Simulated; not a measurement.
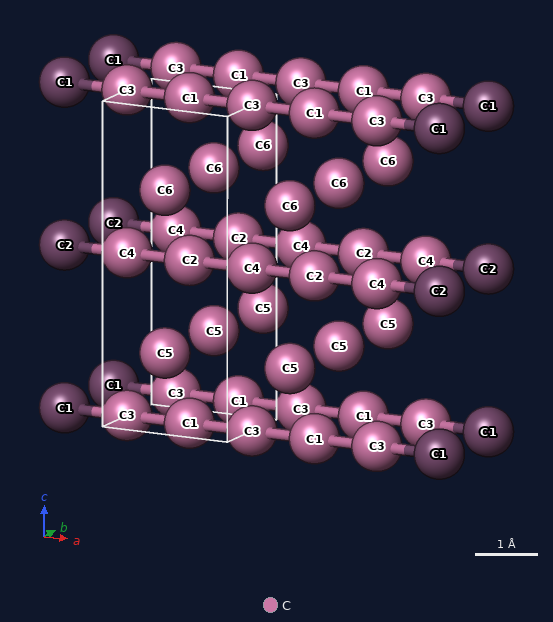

**Figure 1.** The structure (ball-and-stick view of the cell of the calculation, repeated 2 × 2 × 1, seen slightly off an axis; neighbours outside the cell are drawn fainter; atoms are numbered from 1 in the order of the input). An atom can appear more than once, as a periodic image.

# Single-point calculation of C

System: C (Cmmm, 6 atoms in the cell).
Method: DFT PBE, scalar-relativistic, plane waves, PAW, no spin polarisation.

The structure was made by a generator, so it may or may not be a known phase. Figures and captions count atoms from 1; the log counts them from 0 in places.

The input:
```yaml
crystal:
  lattice:
    - [-2.8147049861, 0.0, 0.0]
    - [1.407352493, -2.5898842786, 0.0]
    - [0.0, 0.0, 5.3078085002]
  atoms:
    - { symbol: C, position: [0.5, 0.5, 0.0] }
    - { symbol: C, position: [0.5, 0.5, 0.5] }
    - { symbol: C, position: [0.0, 0.5, 0.0] }
    - { symbol: C, position: [0.0, 0.5, 0.5] }
    - { symbol: C, position: [0.5, 0.0, 0.25] }
    - { symbol: C, position: [0.5, 0.0, 0.75] }
basis:
  ecutwfc: 420
kpoints:
  mp_grid: { grid: [8, 8, 4] }
hamiltonian:
  xc: pbe
scf:
  occupations: { method: gaussian, width: 0.2 }
  lower_state_search: "off"
output:
  forces: true
  stress: true
  eigenvalues: true
```

Launched with:
```bash
dft run input.yaml --threads 1 --pin off --max-ram 2560MiB --backend cpu --events-out ev --progress --plain --runs-dir out
```

Log:
```
Engine: dft, x86_64-unknown-linux-gnu
Pseudopotentials: kind: paw
Pseudopotential: C, paw, valence charge 4, recommended cutoff 420 eV (normal), C.paw
Functional definition: PBE
  parameter kappa = 0.804
  parameter beta = 0.06672455060314922
  exchange = pbe_x(kappa = kappa, mu = beta*pi^2/3)
  correlation = pbe_c(beta = beta)
Crystal: 6 atoms, lattice volume = 38.693 Å³
Basis set: ecut = 420 eV, 749 PW (Γ), exchange–correlation on 40×40×72 points (8 copies of the dense FFT grid, shifted against one another)
Bands: 18, of which v1, the nominal top of the filled ones, is band 12 counted from 1 (11 counted from 0)
Symmetry: 16 space group operations
Space group: Cmmm (ITA 65), of the structure as read, at distance tolerance 3.4e-5 Å
k-points: 63 of 256
Non-local potential: C, projectors of the file, l = 0: 2, l = 1: 2, l = 2: 1
PAW form: soft (Blöchl's): semilocal exchange-correlation on the pseudo side does not see the compensation charge
PAW one-centre angular grid: C, 110 points (default); XC on 64 Gauss nodes
Initial density: superposition of atomic densities (neutral atoms: chi_scale 0, normalization atom), corrected by the library's trained network
Initial wavefunctions: pseudopotential atomic-orbital guess
Functional: x = pbe(κ = 0.804, μ = 0.2195149727645171), c = pbe(β = 0.06672455060314922)
SCF iter   1: F=—  HF=-1488.164777 eV  |F-HF|=—  |Δ(HF+E_count)|=         —  Δρ=1.44e-2  dr2=5.90e-2  ethr=1.77e-3  ⟨swp⟩=5.1  Hψ=5362  notcnv=0
preconditioner: auto → none  [metal: Δε(μ)=0.051 eV  Ē_g=12.709 eV  σ=0.200 eV  W_gap=0.14  n_scr=6 (ndim 8)  ℏωp=29.2 eV  f_vac=0.000  D(μ)=1.41/eV (n_scr^D=10)  sad-step TF]
SCF iter   2: F=—  HF=-1488.161169 eV  |F-HF|=—  |Δ(HF+E_count)|=   3.61e-3  Δρ=8.70e-3  dr2=2.67e-2  ethr=2.46e-4  ⟨swp⟩=1.0  Hψ=1638  notcnv=0
SCF iter   3: F=—  HF=-1488.157343 eV  |F-HF|=—  |Δ(HF+E_count)|=   3.83e-3  Δρ=8.88e-4  dr2=8.02e-5  ethr=1.11e-4  ⟨swp⟩=2.3  Hψ=1509  notcnv=0
SCF iter   4: F=—  HF=-1488.157442 eV  |F-HF|=—  |Δ(HF+E_count)|=   9.96e-5  Δρ=1.05e-4  dr2=2.82e-6  ethr=3.34e-7  ⟨swp⟩=2.2  Hψ=1795  notcnv=0
iter 5 did not close the SCF: its close was put off for the readings that it lacked (scf_convergence_deferred on its scf_iter line)
SCF iter   5: F=-1488.157442 eV  HF=-1488.157442 eV  |F-HF|=3.19e-8  |Δ(HF+E_count)|=   9.66e-8  Δρ=1.78e-5  dr2=4.37e-8  ethr=1.18e-8  ⟨swp⟩=2.3  Hψ=1802  notcnv=0
SCF iter   6: F=-1488.157442 eV  HF=-1488.157442 eV  |F-HF|=1.84e-11  |Δ(HF+E_count)|=   4.53e-8  Δρ=1.54e-6  dr2=5.05e-10  ethr=1.82e-10  ⟨swp⟩=5.8  Hψ=4837  notcnv=0
SCF 1 converged in 6 iterations: F = -1488.157442 eV  dr2 = 5.05e-10
  greatest PAW one-centre occupation: 0.698 electrons in one spin orbital (limit 2), on the C atom at site 5 (counted from 0), in its partial waves of l = 0
```

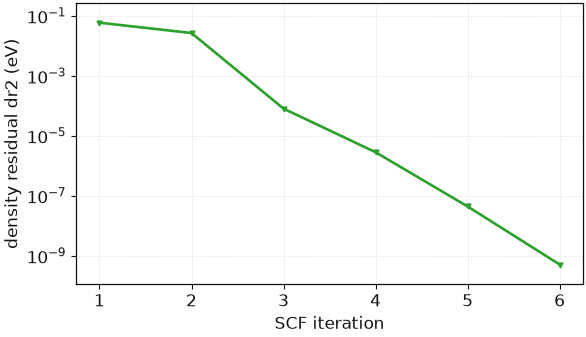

**Figure 2.** Convergence of the self-consistent field: density residual dr2 against the SCF iteration. The residual falls at every step.

```
SCF converged after 6 iterations
Free energy (F): -1488.157442 eV
Harris-Foulkes:  -1488.157442 eV  (|F-HF|=1.84e-11)
Internal energy: -1488.128829 eV  (E = F + TS)
E sigma→0 (E₀):  -1488.143136 eV
Entropy (-TS):   -0.028613 eV (-4.769 meV/atom)
Fermi energy:    12.088155 eV
--- Per-component energies (eV) ---
  E_band       = 75.348157
  E_kinetic    = 520.130675
  E_local      = -371.877677  (includes V_loc(G=0)·N_el)
  E_nonlocal   = 162.877384
  E_hartree    = 75.216553
  E_xc         = -283.709670
  E_vxc        = -351.616711  (∫ρ·V_xc dr)
  E_paw        = -591.117059  (= ΣΔE_a)
  E_vpaw       = -34.598860  (= ΣTr[D̂ρ^β])
  E_aug_tail   = 0.000033  (compensation charges beyond the density's cutoff)
  E_ewald      = -999.649067
  E_smearing   = -0.028613  (= −TS)
  E_closure    = 0.000000  (closes the sum)
  Σ components = -1488.157442   (vs F -1488.157442, Δ=0.00e0)
--- Forces (eV/Å), atoms counted from 1 ---
  atom   1  C     -0.00000000    -0.00000000    -0.00000000
  atom   2  C     -0.00000000    -0.00000000    -0.00000000
  atom   3  C     -0.00000000     0.00000000    -0.00000000
  atom   4  C     -0.00000000     0.00000000    -0.00000000
  atom   5  C      0.00000000     0.00000000     0.00000000
  atom   6  C      0.00000000     0.00000000     0.00000000
  max |Σ_I F_I| component: 1.08e-29 eV/Å
--- Stress (GPa, compression-positive) ---
       -0.549577       0.000000       0.000000
        0.000000       1.165215      -0.000000
        0.000000      -0.000000       0.023341
  P = ⅓ Tr σ = 0.2130 GPa (2.130 kbar)
--- Band table (eV; the first three rows and the last of 63) ---
  k-point 0: bands = ["-9.2111", "-6.5205", "-2.6889", "1.4683", "2.2850", "5.6509", "6.5428", "7.6095", "8.7078", "10.7596", "12.0823", "13.4505", "13.8356", "13.8529", "13.8838", "16.1155", "16.1818", "16.2763"]
  k-point 1: bands = ["-8.9658", "-7.2150", "-1.5270", "1.5800", "2.1565", "3.6353", "6.7326", "8.1309", "9.1280", "11.0200", "12.1906", "12.9516", "13.1081", "13.9939", "15.1847", "15.2215", "17.1546", "17.3649"]
  k-point 2: bands = ["-8.2551", "-8.2551", "0.8689", "0.8689", "1.8597", "1.8597", "7.2903", "7.2903", "10.7669", "10.7669", "11.7811", "11.7811", "14.4627", "14.4627", "15.1502", "15.1502", "16.6689", "16.6689"]
  k-point 62: bands = ["-5.0798", "-5.0798", "-2.6188", "-2.6188", "2.6447", "2.6447", "4.7204", "4.7204", "7.7314", "7.7314", "11.4578", "11.4578", "11.8037", "11.8037", "14.3959", "14.3959", "18.7783", "18.7783"]
```

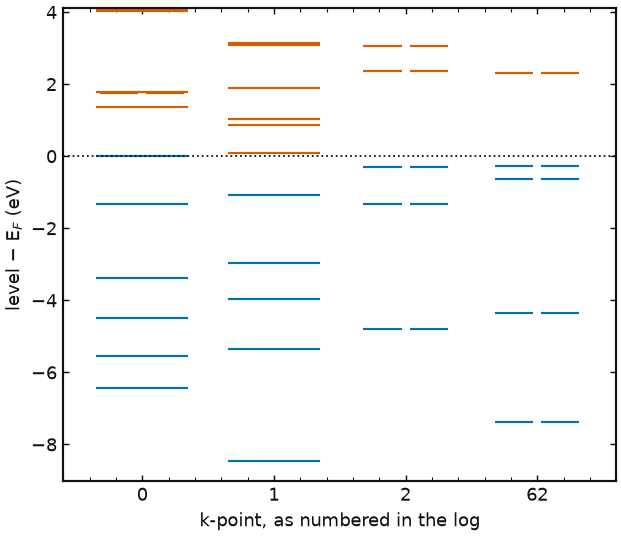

**Figure 3.** Kohn–Sham levels near the Fermi level (dotted) at the few k-points that the log prints; levels within 0.02 eV of each other stand side by side. The system is metallic on the full mesh.

Summary:

| quantity | value |
| --- | --- |
| outcome | converged |
| space group (tolerance 0.01 Å) | Cmmm (65) |
| electrons treated | 24 |
| free energy | −1488.1574 eV |
| Fermi energy | 12.088 eV |
| gap on the k-point mesh | none (metallic) |
| pressure | 0.21 GPa |
| largest force (length of the vector) | under 0.001 eV/Å |
| hardware | 1 thread of Intel Xeon @ 2.50GHz (Skylake/Cascade Lake), 189 GiB of memory available, shared host |
| wall time | 5.4 s |
| peak memory | 0.33 GiB |
